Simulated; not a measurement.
System: BaS.

Method: relaxed lattice of one prototype by several density functionals, zero stress, symmetry kept, spin-unpolarised plane waves.

prototype CsCl; atoms in cell 2; periodic directions 3.

What does the calculation give for the volume per atom by functional? The cases: PBEsol; PBE; HSE06; LDA; r2SCAN.

The least value, 25.967 Å³, is that of LDA, and the largest, 28.343 Å³, that of PBE.

| functional | volume per atom (Å³) | lattice constant a (Å) |
| --- | --- | --- |
| PBEsol | 26.804 | 3.771 |
| PBE | 28.343 | 3.841 |
| HSE06 | 27.936 | 3.823 |
| LDA | 25.967 | 3.731 |
| r2SCAN | 28.174 | 3.834 |

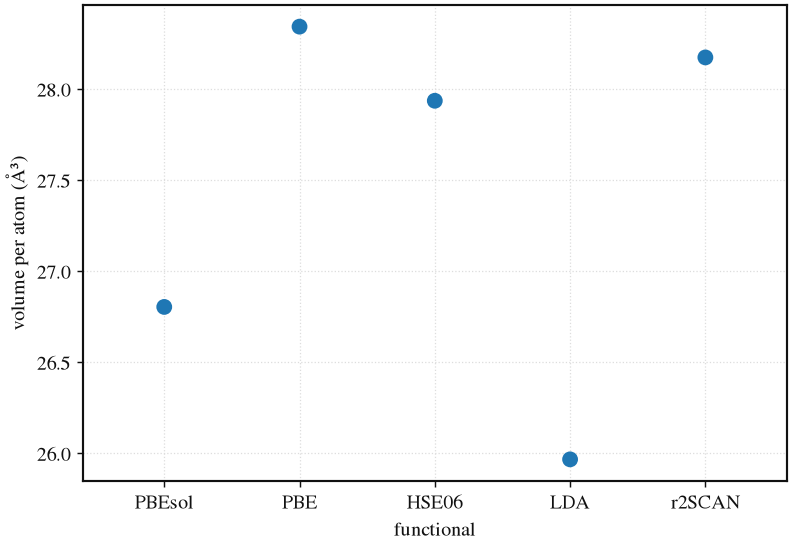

Cost: 5 timed runs behind this (inputs of 2 atoms) took 3.7 to 43 s of wall time each (median 5.1 s), on 2 threads of Arm Neoverse N1. The hosts were shared, and the program was a development build.
